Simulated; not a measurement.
## Band-structure calculation of GaSb

The run: band-structure calculation of GaSb (P4₁2₁2, 8 atoms in the cell). Method and program: DFT PBE, scalar-relativistic, plane waves, PAW, no spin polarisation.

The structure was made by a generator, so it may or may not be a known phase.

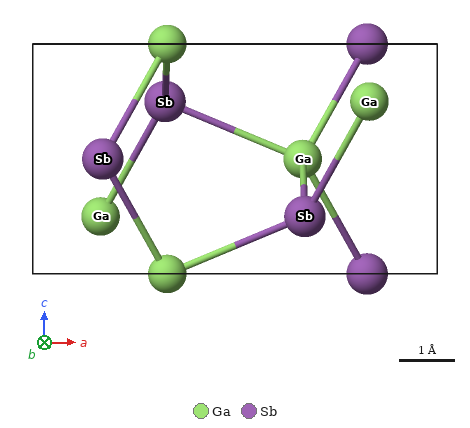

**Figure 1.** The structure as given in the input (ball-and-stick view of the cell of the calculation, along the b axis). Near neighbours in the crystal (not all of them lie inside the picture): Ga has 4 Sb at 2.71 to 2.75 Å; Sb has 4 Ga at 2.71 to 2.75 Å.

**Summary**

```tsv
quantity	value
outcome	converged
space group (tolerance 0.01 Å)	P4₁2₁2 (92)
electrons treated	112
free energy	−41069.7985 eV
Fermi energy	7.480 eV
gap on the k-point mesh	none (metallic)
pressure	0.00 GPa
largest force (length of the vector)	0.005 eV/Å
hardware	1 thread of Arm Neoverse V2, 24 GiB of memory available, shared host
wall time	8.5 min
peak memory	1.5 GiB
```

**Input file**
```yaml
crystal:
  lattice:
    - [7.4603967645, 0.0, 0.0]
    - [0.0, 7.4603967645, 0.0]
    - [0.0, 0.0, 4.2435118631]
  atoms:
    - { symbol: Ga, position: [0.667513405, 0.667513405, 0.5] }
    - { symbol: Ga, position: [0.167513405, 0.832486595, 0.25] }
    - { symbol: Ga, position: [0.332486595, 0.332486595, 0.0] }
    - { symbol: Ga, position: [0.832486595, 0.167513405, 0.75] }
    - { symbol: Sb, position: [0.8270060753, 0.8270060753, 0.0] }
    - { symbol: Sb, position: [0.3270060753, 0.6729939247, 0.75] }
    - { symbol: Sb, position: [0.1729939247, 0.1729939247, 0.5] }
    - { symbol: Sb, position: [0.6729939247, 0.3270060753, 0.25] }
basis:
  ecutwfc: 420
kpoints:
  mp_grid: { grid: [6, 6, 10] }
  band_path:
    path:
      - [[0.0, 0.0, 0.0], [0.0, 0.5, 0.0], [0.5, 0.5, 0.0], [0.0, 0.0, 0.0], [0.0, 0.0, 0.5], [0.0, 0.5, 0.5], [0.5, 0.5, 0.5], [0.0, 0.0, 0.5]]
      - [[0.0, 0.5, 0.0], [0.0, 0.5, 0.5]]
      - [[0.5, 0.5, 0.0], [0.5, 0.5, 0.5]]
    npoints: 14
hamiltonian:
  xc: pbe
scf:
  occupations: { method: gaussian, width: 0.1 }
  n_extra_bands: 20
output:
  forces: true
  stress: true
  eigenvalues: true
  populations: true
  dos: { projected: true, de: 0.02, nscf_kmesh: { grid: [8, 8, 12] } }
  bader: true
  write_density: true
  write_potential: true
  elf: true
  volumetric_format: npy
```

Command:
```bash
dft run input.yaml --threads 1 --pin off --max-ram 2560MiB --backend cpu --events-out ev --progress --plain --runs-dir out
```

**Output**
```
scf.n_extra_bands = 20 over 56 filled bands (N_el = 112.0): the run solves 76 bands
Engine: dft, aarch64-unknown-linux-gnu
Pseudopotentials: kind: paw
Pseudopotential: Ga, paw, valence charge 13, recommended cutoff 420 eV (normal), Ga.paw
Pseudopotential: Sb, paw, valence charge 15, recommended cutoff 420 eV (normal), Sb.paw
Functional definition: PBE
  parameter kappa = 0.804
  parameter beta = 0.06672455060314922
  exchange = pbe_x(kappa = kappa, mu = beta*pi^2/3)
  correlation = pbe_c(beta = beta)
Crystal: 8 atoms, lattice volume = 236.183 Å³
Basis set: ecut = 420 eV, 4567 PW (Γ), exchange–correlation on 100×100×60 points (8 copies of the dense FFT grid, shifted against one another)
Bands: 76, of which v1, the nominal top of the filled ones, is band 56 counted from 1 (55 counted from 0)
Symmetry: 8 space group operations
Space group: P41212 (ITA 92), of the structure as read, at distance tolerance 6.2e-5 Å
k-points: 60 of 360 (time reversal used)
Non-local potential: Ga, projectors of the file, l = 0: 2, l = 1: 2, l = 2: 3, l = 3: 1
Non-local potential: Sb, projectors of the file, l = 0: 2, l = 1: 2, l = 2: 2, l = 3: 2
PAW form: soft (Blöchl's): semilocal exchange-correlation on the pseudo side does not see the compensation charge
PAW one-centre angular grid: Ga, 590 points (default); XC on 64 Gauss nodes
PAW one-centre angular grid: Sb, 590 points (default); XC on 64 Gauss nodes
Initial density: superposition of atomic densities (neutral atoms: chi_scale 0, normalization atom), corrected by the library's trained network
Initial wavefunctions: pseudopotential atomic-orbital guess
Functional: x = pbe(κ = 0.804, μ = 0.2195149727645171), c = pbe(β = 0.06672455060314922)
SCF iter   1: F=—  HF=-41069.802260 eV  |F-HF|=—  |Δ(HF+E_count)|=         —  Δρ=1.96e-3  dr2=8.26e-3  ethr=1.77e-3  ⟨swp⟩=6.1  Hψ=17917  notcnv=0  defer=226
preconditioner: auto → Resta (q_TF=auto, 2.409 Å⁻¹)  ε∞=2.9  [insulator: Δε(μ)=0.170 eV  Ē_g=15.012 eV  σ=0.100 eV  W_gap=0.55  n_scr=66 (ndim 8)  ℏωp=20.5 eV  f_vac=0.078  D(μ)=0.28/eV (n_scr^D=0)  ε∞_Penn≈2.9]
SCF iter   2: F=—  HF=-41069.797777 eV  |F-HF|=—  |Δ(HF+E_count)|=   4.48e-3  Δρ=1.03e-3  dr2=2.94e-3  ethr=7.37e-6  ⟨swp⟩=2.7  Hψ=8665  notcnv=0  defer=280
SCF iter   3: F=—  HF=-41069.798756 eV  |F-HF|=—  |Δ(HF+E_count)|=   9.79e-4  Δρ=6.43e-4  dr2=6.92e-4  ethr=2.62e-6  ⟨swp⟩=2.0  Hψ=5921  notcnv=0  defer=280
SCF iter   4: F=—  HF=-41069.798536 eV  |F-HF|=—  |Δ(HF+E_count)|=   2.21e-4  Δρ=2.17e-4  dr2=1.31e-4  ethr=6.17e-7  ⟨swp⟩=2.0  Hψ=5921  notcnv=0  defer=280
SCF iter   5: F=—  HF=-41069.798534 eV  |F-HF|=—  |Δ(HF+E_count)|=   1.48e-6  Δρ=1.19e-4  dr2=3.31e-5  ethr=1.17e-7  ⟨swp⟩=3.0  Hψ=6241  notcnv=0  defer=280
SCF iter   6: F=—  HF=-41069.798461 eV  |F-HF|=—  |Δ(HF+E_count)|=   7.38e-5  Δρ=3.33e-5  dr2=1.89e-6  ethr=2.96e-8  ⟨swp⟩=2.0  Hψ=7127  notcnv=0  defer=280
SCF iter   7: F=—  HF=-41069.798462 eV  |F-HF|=—  |Δ(HF+E_count)|=   1.46e-6  Δρ=1.34e-5  dr2=3.16e-7  ethr=1.69e-9  ⟨swp⟩=2.0  Hψ=5927  notcnv=0  defer=280
SCF iter   8: F=-41069.798462 eV  HF=-41069.798462 eV  |F-HF|=2.83e-8  |Δ(HF+E_count)|=   1.44e-7  Δρ=4.34e-6  dr2=3.09e-8  ethr=8.93e-11  ⟨swp⟩=17.2  Hψ=35488  notcnv=0
SCF 1 converged in 8 iterations: F = -41069.798462 eV  dr2 = 3.09e-8
  greatest PAW one-centre occupation: 0.996 electrons in one spin orbital (limit 2), on the Sb atom at site 6 (counted from 0), in its partial waves of l = 2
```

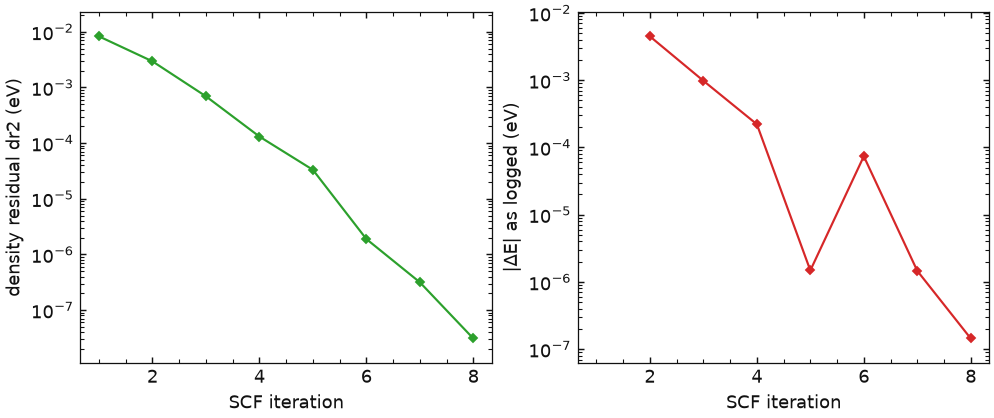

**Figure 2.** Convergence of the self-consistent field: density residual dr2 and size of the energy change against the SCF iteration. The residual falls at every step.

```
NSCF: frozen V_eff on 129 k-points
NSCF: frozen V_eff on 105 k-points
SCF converged after 8 iterations
Free energy (F): -41069.798462 eV
Harris-Foulkes:  -41069.798462 eV  (|F-HF|=2.83e-8)
Internal energy: -41069.797038 eV  (E = F + TS)
E sigma→0 (E₀):  -41069.797750 eV
Entropy (-TS):   -0.001424 eV (-0.178 meV/atom)
Fermi energy:    7.479631 eV
--- Per-component energies (eV) ---
  E_band       = -1081.277474
  E_kinetic    = 1285.873002
  E_local      = -15845.538765  (includes V_loc(G=0)·N_el)
  E_nonlocal   = 3144.822734
  E_hartree    = 7282.578223
  E_xc         = -827.172268
  E_vxc        = -612.624738  (∫ρ·V_xc dr)
  E_paw        = -26254.206032  (= ΣΔE_a)
  E_vpaw       = -3618.987646  (= ΣTr[D̂ρ^β])
  E_aug_tail   = -0.000455  (compensation charges beyond the density's cutoff)
  E_ewald      = -9856.153477
  E_smearing   = -0.001424  (= −TS)
  E_closure    = 0.000000  (closes the sum)
  Σ components = -41069.798462   (vs F -41069.798462, Δ=0.00e0)
--- Forces (eV/Å), atoms counted from 1 ---
  atom   1  Ga     0.00319279     0.00319279     0.00000000
  atom   2  Ga     0.00319279    -0.00319279     0.00000000
  atom   3  Ga    -0.00319279    -0.00319279     0.00000000
  atom   4  Ga    -0.00319279     0.00319279    -0.00000000
  atom   5  Sb    -0.00191223    -0.00191223     0.00000000
  atom   6  Sb    -0.00191223     0.00191223    -0.00000000
  atom   7  Sb     0.00191223     0.00191223     0.00000000
  atom   8  Sb     0.00191223    -0.00191223    -0.00000000
  max |Σ_I F_I| component: 2.90e-16 eV/Å
--- Stress (GPa, compression-positive) ---
        0.004000       0.000000       0.000000
        0.000000       0.004000       0.000000
        0.000000       0.000000      -0.009363
  P = ⅓ Tr σ = -0.0005 GPa (-0.005 kbar)
--- Band table (eV; the first three rows and the last of 60) ---
  k-point 0: bands = ["-21.4640", "-21.4640", "-21.4638", "-21.4588", "-21.4477", "-21.4474", "-21.4456", "-21.4456", "-21.4419", "-21.4419", "-21.4413", "-21.4396", "-21.4394", "-21.4394", "-21.4390", "-21.4381", "-21.4346", "-21.4330", "-21.4330", "-21.4326", "-7.6731", "-7.6731", "-7.6644", "-7.6583", "-7.6558", "-7.6558", "-7.6509", "-7.6410", "-7.6406", "-7.6406", "-7.6403", "-7.6384", "-7.6324", "-7.6322", "-7.6322", "-7.6272", "-7.6108", "-7.6074", "-7.6074", "-7.6033", "-3.9317", "-2.3824", "-2.3824", "-1.8766", "0.3663", "1.8701", "1.8701", "3.3756", "4.8078", "6.0587", "6.0587", "6.4139", "6.4656", "6.6104", "7.0804", "7.0804", "7.1989", "8.4699", "8.4699", "8.8910", "10.0395", "10.0395", "10.8599", "10.8599", "11.0645", "11.1126", "11.4173", "12.0732", "12.4518", "12.5991", "13.0517", "13.0517", "14.1807", "14.2269", "14.6743", "14.6743"]
  k-point 1: bands = ["-21.4648", "-21.4640", "-21.4632", "-21.4590", "-21.4476", "-21.4473", "-21.4459", "-21.4455", "-21.4417", "-21.4415", "-21.4409", "-21.4397", "-21.4393", "-21.4391", "-21.4386", "-21.4381", "-21.4346", "-21.4332", "-21.4329", "-21.4326", "-7.6799", "-7.6679", "-7.6672", "-7.6584", "-7.6570", "-7.6515", "-7.6502", "-7.6428", "-7.6419", "-7.6410", "-7.6385", "-7.6380", "-7.6332", "-7.6324", "-7.6320", "-7.6285", "-7.6096", "-7.6082", "-7.6060", "-7.6028", "-3.8593", "-2.3331", "-2.3133", "-1.8260", "0.4474", "1.4999", "2.1910", "3.3898", "4.8562", "5.2580", "5.2809", "5.7792", "6.0726", "6.6430", "7.1074", "7.4931", "7.8021", "7.9103", "9.2296", "9.6610", "10.0078", "10.4202", "10.4494", "10.9280", "11.0037", "11.1091", "11.4851", "11.5626", "12.3119", "12.7127", "13.6932", "13.7420", "13.9102", "14.3432", "14.7274", "14.8947"]
  k-point 2: bands = ["-21.4656", "-21.4645", "-21.4626", "-21.4594", "-21.4475", "-21.4470", "-21.4461", "-21.4454", "-21.4412", "-21.4411", "-21.4401", "-21.4401", "-21.4388", "-21.4382", "-21.4380", "-21.4378", "-21.4342", "-21.4333", "-21.4328", "-21.4327", "-7.6876", "-7.6746", "-7.6648", "-7.6585", "-7.6540", "-7.6505", "-7.6465", "-7.6443", "-7.6440", "-7.6409", "-7.6385", "-7.6358", "-7.6347", "-7.6323", "-7.6322", "-7.6312", "-7.6080", "-7.6071", "-7.6041", "-7.6014", "-3.6447", "-2.1686", "-2.1497", "-1.6886", "0.6896", "1.0231", "2.5149", "3.1786", "4.3900", "4.6814", "4.7694", "5.0605", "5.1731", "5.7124", "6.7915", "7.4929", "8.3823", "8.8653", "9.5153", "9.6186", "10.1972", "10.2108", "10.3667", "11.1613", "11.3399", "11.5668", "11.6016", "11.8185", "12.9261", "12.9326", "14.1404", "14.1793", "14.6112", "14.6654", "14.7550", "14.9530"]
  k-point 59: bands = ["-21.4639", "-21.4639", "-21.4639", "-21.4639", "-21.4464", "-21.4464", "-21.4464", "-21.4464", "-21.4409", "-21.4409", "-21.4409", "-21.4409", "-21.4370", "-21.4370", "-21.4370", "-21.4370", "-21.4313", "-21.4313", "-21.4313", "-21.4313", "-7.6838", "-7.6838", "-7.6838", "-7.6838", "-7.6484", "-7.6484", "-7.6484", "-7.6484", "-7.6375", "-7.6375", "-7.6375", "-7.6375", "-7.6305", "-7.6305", "-7.6305", "-7.6305", "-7.6003", "-7.6003", "-7.6003", "-7.6003", "-1.9175", "-1.9175", "-1.9175", "-1.9175", "0.9791", "0.9791", "0.9791", "0.9791", "4.9321", "4.9321", "4.9321", "4.9321", "5.8524", "5.8524", "5.8524", "5.8524", "7.7153", "7.7153", "7.7153", "7.7153", "9.6665", "9.6665", "9.6665", "9.6665", "12.7820", "12.7820", "12.7820", "12.7820", "13.5738", "13.5738", "13.5738", "13.5738", "17.1079", "17.1079", "17.1079", "17.1079"]
--- Löwdin populations: 8 sites ---
  site symbol       q [e]
     0     Ga     13.2678
     1     Ga     13.2678
     2     Ga     13.2678
     3     Ga     13.2678
     4     Sb     14.6869
     5     Sb     14.6869
     6     Sb     14.6869
     7     Sb     14.6869
  spilling = 0.001620 (of n_electrons = 112.000000)
--- Bader charges: 8 sites ---
  site symbol  charge [e]  shift [e]
     0     Ga      0.2940     0.0001
     1     Ga      0.2940     0.0001
     2     Ga      0.2940     0.0001
     3     Ga      0.2940     0.0001
     4     Sb     -0.2940     0.0001
     5     Sb     -0.2940     0.0001
     6     Sb     -0.2940     0.0001
     7     Sb     -0.2940     0.0001
  estimated error of the sums over rays = 5.2e-4 e
```

**File bader_charges.tsv**
```
# site	symbol	x_ang	y_ang	z_ang	partial_charge_e	electrons	volume_ang3	relative_density_drop	shared_charge_e	partial_wave_shift_e
# quadrature_error_electrons = 5.2e-4
0	Ga	4.9799	4.9799	2.1218	0.29402	30.70598	22.40	-	0.29402	0.00014
1	Ga	1.2497	6.2107	1.0609	0.29404	30.70596	22.40	-	0.29404	0.00014
2	Ga	2.4805	2.4805	0.0000	0.29405	30.70595	22.40	-	0.29405	0.00014
3	Ga	6.2107	1.2497	3.1826	0.29404	30.70596	22.40	-	0.29404	0.00014
4	Sb	6.1698	6.1698	0.0000	-0.29403	51.29403	36.64	-	-0.29403	0.00014
5	Sb	2.4396	5.0208	3.1826	-0.29404	51.29404	36.64	-	-0.29404	0.00014
6	Sb	1.2906	1.2906	2.1218	-0.29404	51.29404	36.64	-	-0.29404	0.00014
7	Sb	5.0208	2.4396	1.0609	-0.29405	51.29405	36.64	-	-0.29405	0.00014
```

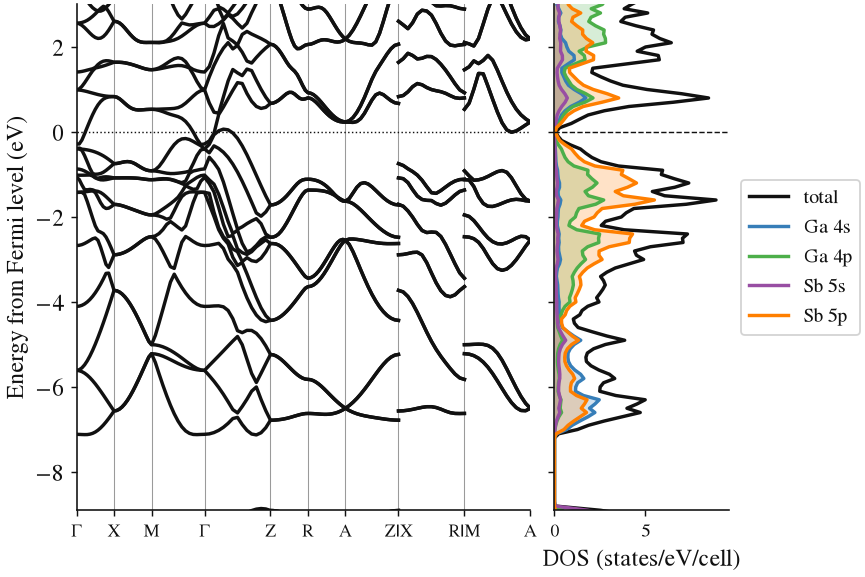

**Figure 3.** Band structure along Γ–X–M–Γ–Z–R–A–Z|X–R|M–A and density of states (projected on Löwdin-orthogonalised atomic shells), with energies from the Fermi level. Bands cross the Fermi level: a metal at this level of theory.

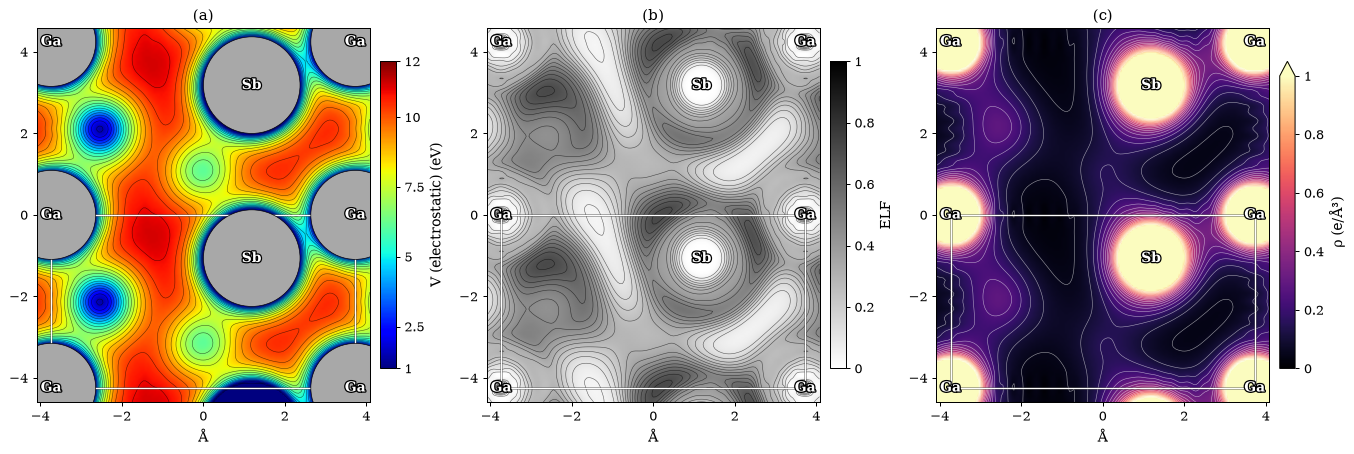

**Figure 4.** (a) electrostatic potential (local pseudopotential plus Hartree) felt by an electron; (b) electron localisation function; (c) valence electron density on the (100) plane of the conventional cell. Grey discs, where drawn, cover atomic cores. The plane passes through Ga and Sb nuclei. Ga–Sb (2.75 Å): ρ at the midpoint is about 0.35 e/Å³; the ELF peaks at about 0.70 between the atoms. Away from the nuclei the density in this plane falls to 0.01 e/Å³ at its lowest. Outside the cores the potential energy rises away from the atoms and is highest about 2.3 Å from the nearest atoms; outside the discs it spans about 10 eV, and its zero is arbitrary. The fields are those of the smooth PAW valence density.

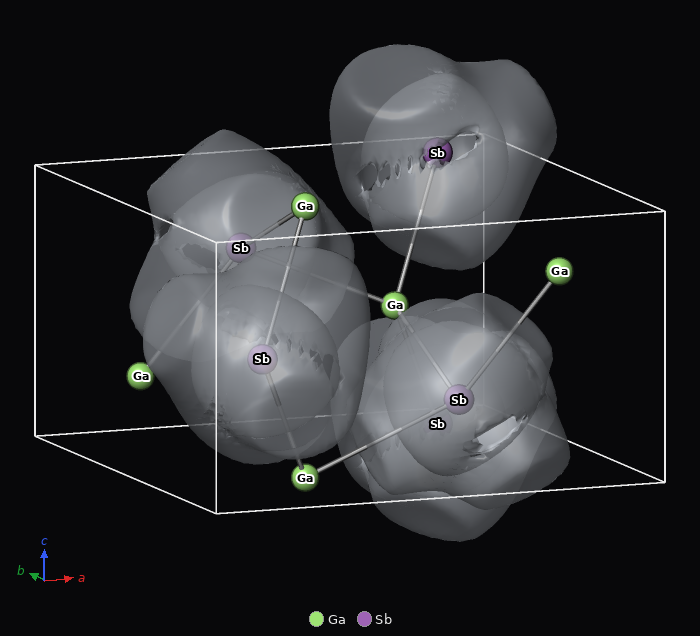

**Figure 5.** Isosurface of the electron localisation function at 0.45 (grey), seen slightly off an axis. Core shells and regions of very low density are left out. Sticks mark near contacts. The outline is the cell set on symmetry axes. Profiles from the grid: Ga–Sb (2.71 Å): the ELF peaks at about 0.70 between the atoms. Ga–Sb (2.75 Å): the ELF peaks at about 0.70 between the atoms.
